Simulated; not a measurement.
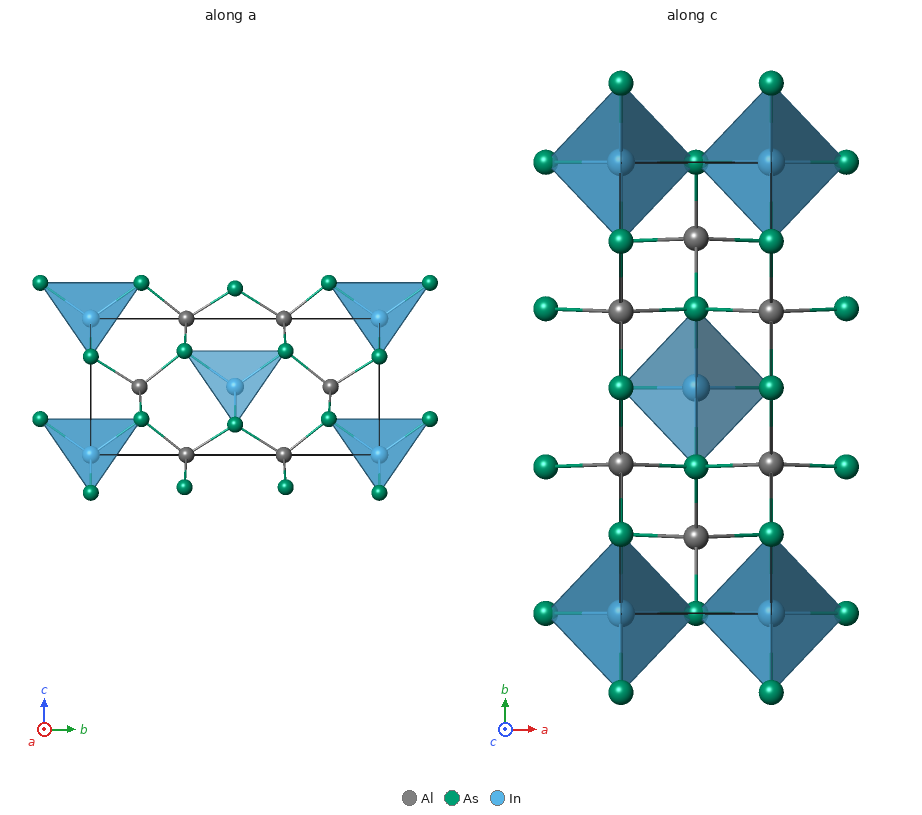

An orthographic polyhedral view of the structure, along the a axis and along the c axis. The conventional unit cell is outlined; an atom on or near a face, edge or corner is repeated at each equivalent position. Some atoms of the next cells are drawn as well.

Al2InAs3, space group Imm2 (No. 44), a = 4.11 Å, b = 12.33 Å, c = 5.82 Å, α = 90.00°, β = 90.00°, γ = 90.00°.

Results below were computed with DFT, PBE, plane waves, PAW; the settings were a plane-wave cutoff of 420 eV, k-points about 0.23 Å⁻¹ apart, Fermi-Dirac smearing of 0.02 eV, no spin polarisation.

### Is it conducting or gapped at this level?

A semiconductor at this level, with a gap of 1.08 eV, direct.

### Which way would the volume go on relaxing?

The computed pressure is 1.9 GPa (compressed: it would expand).

The model was built from a structure type filled with these elements by a generator (whether the compound takes this form wasn't checked). Earlier steps of the study, as a rule a relaxation of our own, may have changed the cell and positions, so they can lie some per cent off the listed ones. The program was used for an electronic-structure calculation on it.

The PBE band structure behind this (6 atoms in its input) needed 22 s of wall time on 4 threads of Arm Neoverse V2, with a peak memory of 0.81 GiB. Launch command: `dft run input.yaml --threads 4 --pin off --max-ram 6451MiB --backend cpu --events-out ev --progress --plain --runs-dir out`. The host was shared, so the time is rough. The program was a development build.
